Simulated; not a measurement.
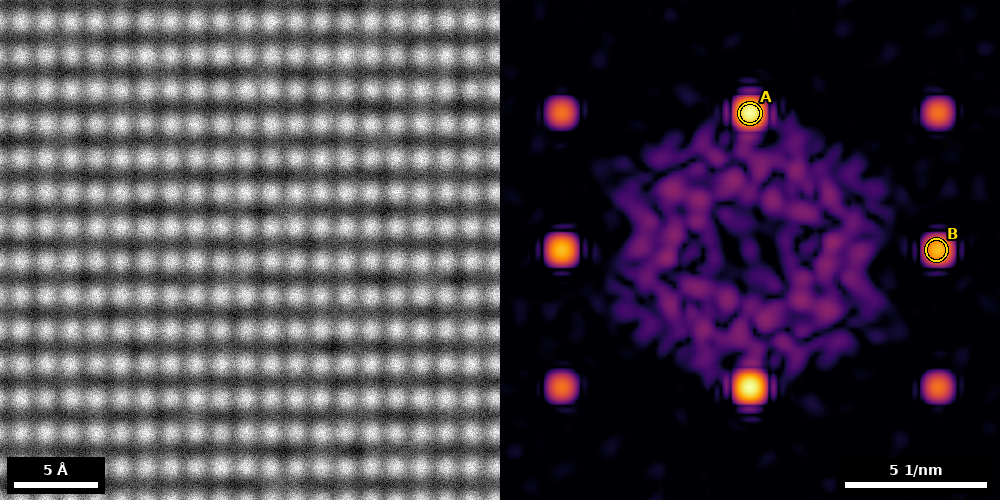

Dark-field STEM-like image of Mo (R-3m, No. 166) along [210]. Simulated incoherent Z contrast: every atom adds Z^1.8 spread by a probe of 1.01 Å full width; channelling and multiple scattering are left out. The probe carries 15 % of its weight in a tail 2.5 times as wide. The display is stretched by a gamma of 0.65; percentages refer to the linear signal. Shot noise and the speckle of an amorphous layer were added. Model: coordinates from a relaxation with DFT r2SCAN, scalar-relativistic, plane waves, PAW; the starting structure was generated, so it need not be a known form of this composition.

The right panel is the modulus of the image's Fourier transform on a logarithmic scale.

a = 3.001 Å, b = 3.001 Å, c = 6.173 Å, α = 90.00°, β = 90.00°, γ = 120.00°

Index the marked spots and give their plane spacings (the zone axis points at the viewer; indices equivalent by symmetry, or all signs reversed, are as good).

A: (0 0 -3), d = 2.06 Å; B: (1 -2 0), d = 1.50 Å. A and B enclose 90°, and every spot obeys the zone law hu + kv + lw = 0 for [210].

Cost: the r2SCAN cell relaxation behind this took 85 s on one thread (processor not recorded). The program was a development build.
